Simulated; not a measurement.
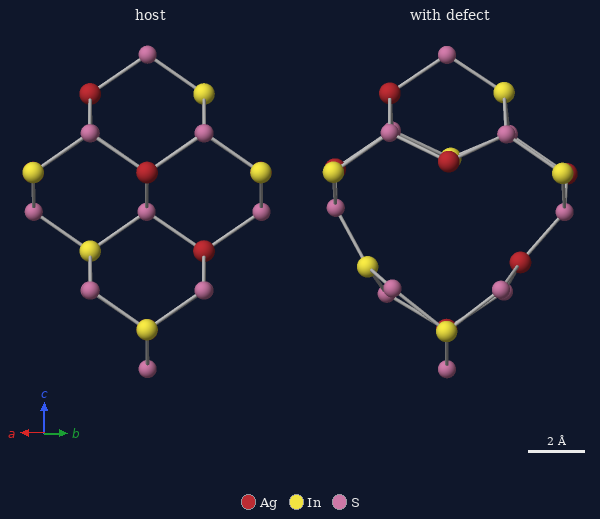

Left: perfect InAgS2. Right: the same region with one point defect, after relaxing the atoms in a supercell of 64 sites. The picture is a ball-and-stick view of the atoms within 6.0 Å of one point, in a slice 5.0 Å thick across the line of sight, seen along [110].

Theory: DFT, PBEsol, PAW, plane waves. Settings: plane-wave cutoff 420 eV; k-point mesh 1 × 1 × 1; mesh shifted by (0.25, 0.25, 0.25); no spin polarisation. Fermi-Dirac smearing of 0.01 eV. A uniform background neutralises the charged cell. The axes drawn are those of the host's conventional cell.

What kind of defect was made?

A sulfur atom is taken out (a vacancy).

The charge state of the cell is +2.

How does the lattice respond?

Around the empty S site the host had 2 In at 2.48 Å, 2 Ag at 2.51 Å; after relaxation the nearest atoms are 2 Ag at 3.20 to 3.23 Å, 2 In at 3.41 to 3.47 Å. Of the host's atoms, an indium atom moves furthest from its site, by 0.99 Å.

Limits of the set-up: the cell is charged, on a uniform background, and energies carry no finite-size correction.

Time and hardware: the PBEsol relaxation behind this (63 atoms in its input) took 8.7 s (wall time) on one NVIDIA GB200 GPU, with 8 threads of Arm Neoverse V2. The machine was shared with other jobs. The program was a development build.
